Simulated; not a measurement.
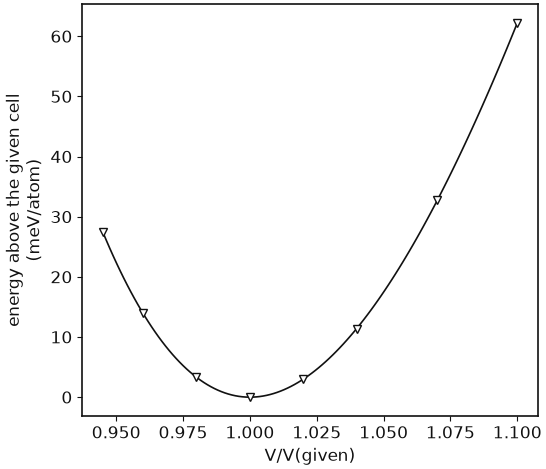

The picture above shows the energy above the given cell against V/V(given).

Method: plane-wave density functional theory, PAW datasets, Gaussian smearing 0.05 eV: equation of state, the given cell scaled in volume with shape and atoms relaxed at each volume (as far as symmetry leaves them free); third-order Birch-Murnaghan fit. Level: PBE, no spin polarisation.

For which of these solids was it computed?
A. LaSi₂, I4_1/amd (No. 141), 21.7 Å³/atom
B. LaSi₂Ir₂, I4/mmm (No. 139), 17.8 Å³/atom
C. BaGe₃, Pm-3m (No. 221), 24.9 Å³/atom

Answer. B, LaSi₂Ir₂: energy above the given cell from 0.00 meV/atom to 62.20 meV/atom, V0 17.78 Å³/atom, B0 142 GPa. The others give: BaGe₃, energy above the given cell from 0.00 meV/atom to 30.16 meV/atom, V0 24.88 Å³/atom, B0 46.5 GPa; LaSi₂, energy above the given cell from 0.00 meV/atom to 43.94 meV/atom, V0 21.75 Å³/atom, B0 78 GPa.

Time and hardware: 24 of the runs behind this (inputs of 4 to 6 atoms) took 2.4 to 82 s of wall time each (median 30 s), on 2 to 4 threads of various AMD EPYC, Arm Neoverse and Intel Xeon processors. The hosts were shared, so the times are rough. The program was a development build.
